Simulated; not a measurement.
Consider BC$_{7}$.

```xyz
16
Lattice="5.0420 0.0000 0.0000 -2.5210 4.3665 0.0000 0.0000 0.0000 7.6085" Properties=species:S:1:pos:R:3 pbc="T T T"
B     0.0000    2.9110    0.0000
B     2.5210    1.4555    0.0000
C     3.7821    0.7274    3.8043
C     1.2610    3.6391    3.8043
C     0.0000    2.9110    3.8043
C     2.5210    2.9116    3.8043
C    -1.2611    3.6391    3.8043
C     2.5210    1.4555    3.8043
C     1.2600    0.7274    3.8043
C     0.0000    1.4549    3.8043
C     2.5210    2.9729    0.0000
C     1.3141    3.6697    0.0000
C     3.8351    0.6968    0.0000
C     0.0000    1.3936    0.0000
C     1.2069    0.6968    0.0000
C    -1.3141    3.6697    0.0000
```

Space group P6/mmm; a generated structure, not necessarily the stable one; changed on purpose from its base cell (volume × 0.88, shape and atoms relaxed).

All numbers below come from DFT PBE, scalar-relativistic, plane waves, PAW.

Q: What can the converged valence pseudo-density and electron localisation function tell about the bonding?

A: C–C (1.39 Å): the density is about 2.1 e/Å³ at the midpoint; the ELF peaks at about 0.95 between the atoms.
B–C (1.52 Å): ρ is about 1.6 e/Å³ halfway; the ELF peaks at about 1 between the atoms.

Q: Does the calculation make it a metal, or give it a gap?

A: It has no gap at the Fermi level in this calculation.

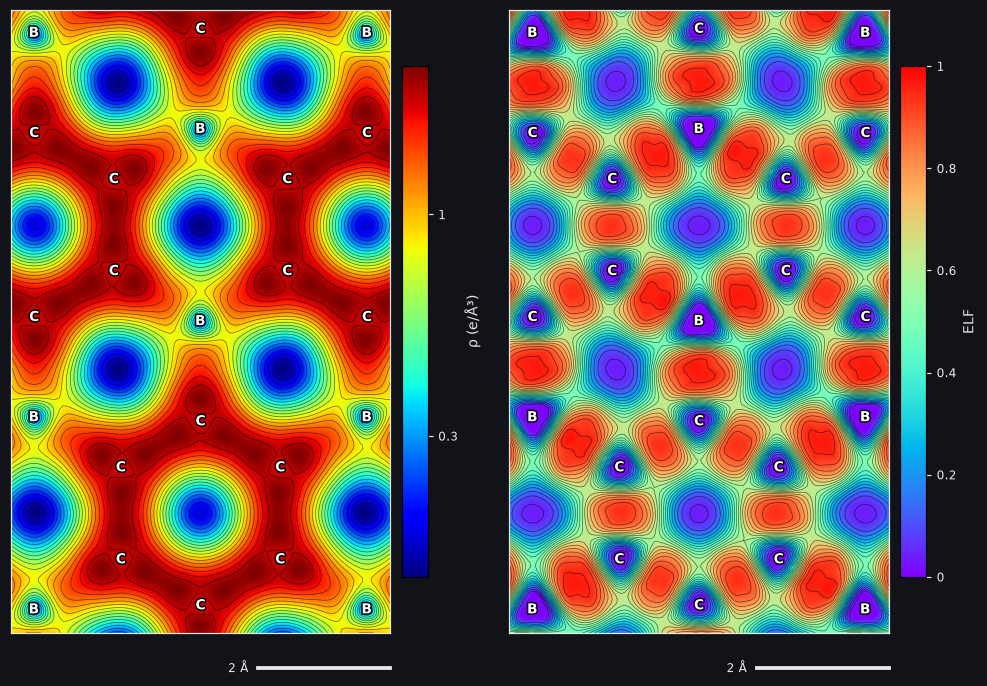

Computed valence pseudo-density and electron localisation function on the (001) plane of the conventional cell, in this order. 

Core electrons are frozen (PAW), and the valence fields are smoothed inside the atomic spheres.

Timing: the PBE fixed-volume relaxation behind this (16 atoms in its input) took 52 s of wall time on one thread of Arm Neoverse V2, with a peak memory of 0.46 GiB. The command was `dft run input.yaml --threads 1 --pin off --max-ram 2560MiB --backend cpu --events-out ev --progress --plain --runs-dir out`. The host was shared, so the time is rough. The program was a development build.
